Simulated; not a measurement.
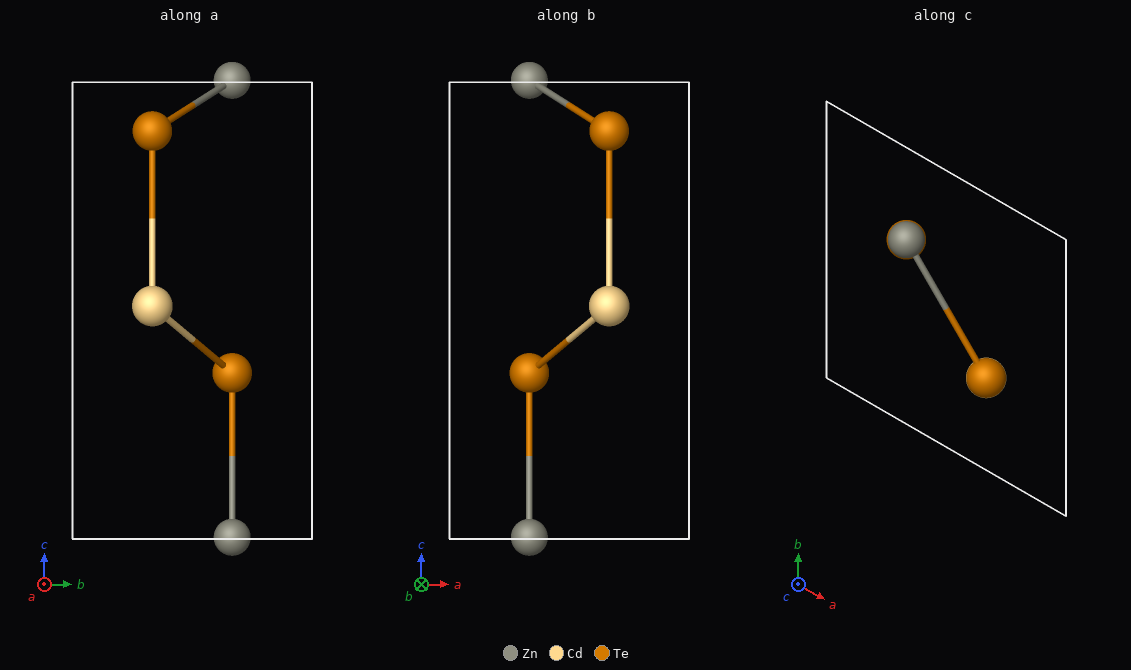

A ball-and-stick rendering, viewed along the a axis, along the b axis and along the c axis. The wireframe shows the conventional unit cell.

Lattice parameters: a = 4.5096 Å, b = 4.5096 Å, c = 7.4524 Å, α = 90.000°, β = 90.000°, γ = 120.000°.

> Convert the drawing into a CIF in P1 with every atom of the cell, with free fractional coordinates to two decimals.

```cif
data_structure
_symmetry_space_group_name_H-M 'P 1'
_symmetry_Int_Tables_number 1
_cell_length_a 4.5096
_cell_length_b 4.5096
_cell_length_c 7.4524
_cell_angle_alpha 90.000
_cell_angle_beta 90.000
_cell_angle_gamma 120.000
_cell_volume 131.25
loop_
_atom_site_label
_atom_site_type_symbol
_atom_site_fract_x
_atom_site_fract_y
_atom_site_fract_z
_atom_site_occupancy
Zn1 Zn 0.3333 0.6667 0.00 1
Cd1 Cd 0.6667 0.3333 0.51 1
Te1 Te 0.3333 0.6667 0.36 1
Te2 Te 0.6667 0.3333 0.89 1
```

Origin of the cell: a structure type filled with these elements by a generator (whether the compound takes this form wasn't checked). Earlier steps of the study may have refined or changed the cell and positions. It was run through an electronic-structure code as a DFT input.

Cost: the LDA single point behind this (4 atoms in its input) took 91 s (wall time) on one thread of Intel Xeon at 2.7 GHz, with a peak memory of 0.65 GiB. Command: `dft run input.yaml --threads 1 --pin off --max-ram 2560MiB --backend cpu --events-out ev --progress --plain --runs-dir out`. The host was shared, and the program was a development build.
